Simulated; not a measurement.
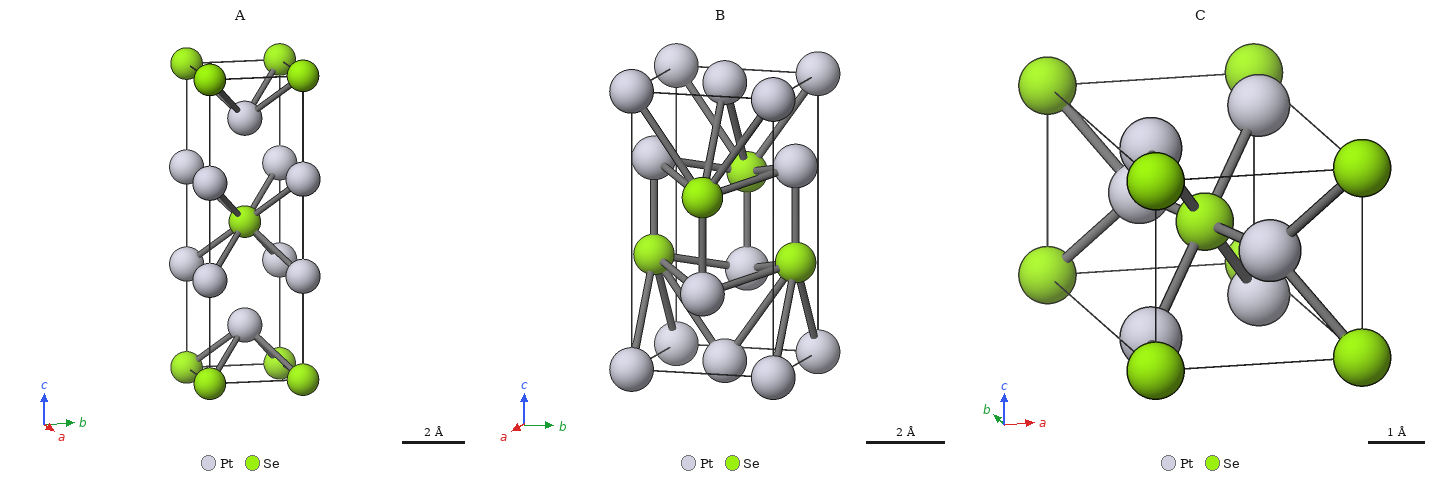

Three structures of Pt2Se, each relaxed to rest (conventional cells in solid outline, small ones repeated, each panel with its own scale). Method: DFT PBE, scalar-relativistic, plane waves, PAW, without spin polarisation.

What are the structures shown?

A: 6 atoms a cell on a body-centred tetragonal lattice, I4/mmm; B: 6 atoms a cell on a primitive tetragonal lattice, P4/nmm; C: 6 atoms a cell on a primitive orthorhombic lattice, Pnnm.

Which of these is lowest in energy, and how far above it do the others lie?

C, then B (+60 meV/atom) and A (+104 meV/atom), energies at zero smearing.

Collect the results in a table.

| panel | structure | E − E(lowest) (meV/atom) | volume (Å³/atom) | gap (eV) |
| --- | --- | --- | --- | --- |
| C | Pnnm | 0 | 17.3 | metal |
| B | P4/nmm | 60 | 17.6 | metal |
| A | I4/mmm | 104 | 16.5 | metal |

Some of these may be structure types tried for this composition rather than known phases, and the most stable form need not be among them. Gaps are taken on the k-mesh, the band path or extra points of each run.

Cost: 3 timed runs behind this (PBE cell relaxation; inputs of 3 to 6 atoms) needed 3.5 to 7 min of wall time each, on one thread of Arm Neoverse V1 or Intel Xeon Platinum 8259CL (Skylake/Cascade Lake), where recorded. Some hosts were shared, so the times are rough. The program was a development build.
